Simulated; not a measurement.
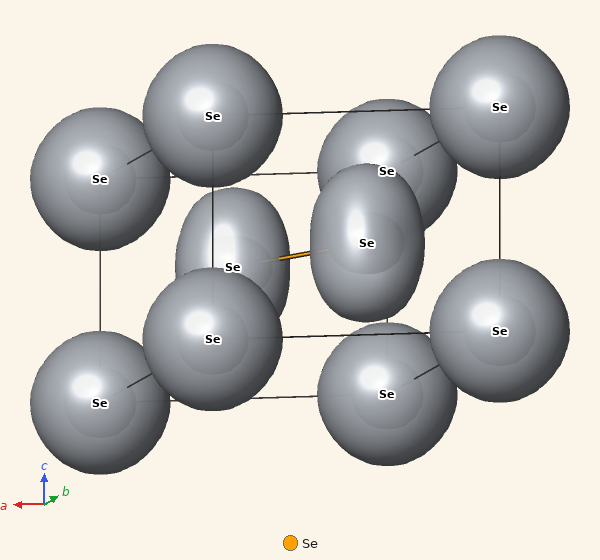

Figure 1: Se. Isosurface of the ELF at 0.7 (grey), seen at an oblique angle. Only the valence region is drawn (cores and ρ < 0.01 e/Å³ removed). Sticks mark near contacts.

Space group P6/mmm; set up as Se, omega (AlB2-type); a generated structure, not necessarily the stable one; a base cell at its own volume.

Computed with an electronic-structure code, DFT, BLYP, plane waves (420 eV) with PAW, scalar-relativistic.

In a PAW calculation such maps are meaningful between the atoms, not at the nuclei.

**Where are the electrons localised?**

The ELF exceeds this value in three regions wrapped around Se (the valence shell of each), counted in one cell of 3 atoms. Any copies at cell faces, edges or corners count once. Profiles from the grid: Se–Se (2.74 Å): the ELF is about 0.45 at the midpoint.

**Does the calculation make it a metal, or give it a gap?**

It is metallic or semimetallic at this level of theory: no gap opens.

Run time: the BLYP equation of state behind this (3 atoms in its input) took 4.5 s on 2 threads (processor not recorded). The program was a development build.
